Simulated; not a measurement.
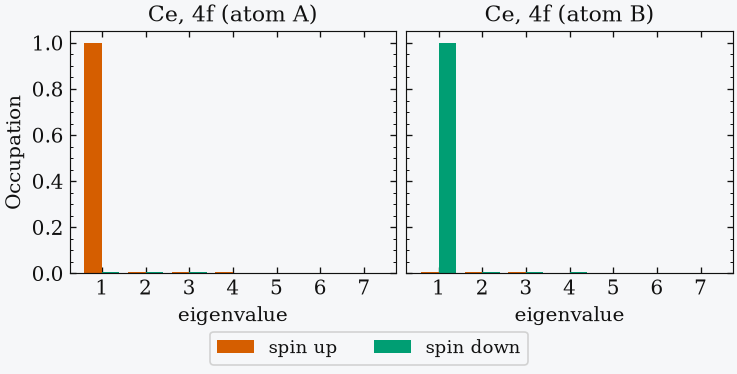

Eigenvalues of the local occupation matrix of the f shell, one panel for each unlike atom (Löwdin-orthogonalised atomic projectors). System: CeSb, space group Fm-3m (No. 225), 4 atoms in the cell, rocksalt type. DFT PBEsol+U, scalar-relativistic, plane waves, PAW, Ueff = 6 eV on Ce f, spin-polarised, 8×8×4 k mesh, 420 eV cutoff, Gaussian smearing of 0.05 eV.

Counting eigenvalues over 0.6 as filled, Ce (atom A) has 1 filled f state (f¹), 1 up and 0 down; the eigenvalues sum to 1.1; Ce (atom B) has 1 filled f state (f¹), 0 up and 1 down; the eigenvalues sum to 1.1.

The run may have settled in a state above the lowest, so this need not be the ground state.

Time and hardware: the PBEsol+U single point behind this (4 atoms in its input) took 19 s (wall time) on 4 threads of Arm Neoverse V1, with a peak memory of 0.83 GiB. The host was shared, and the program was a development build.
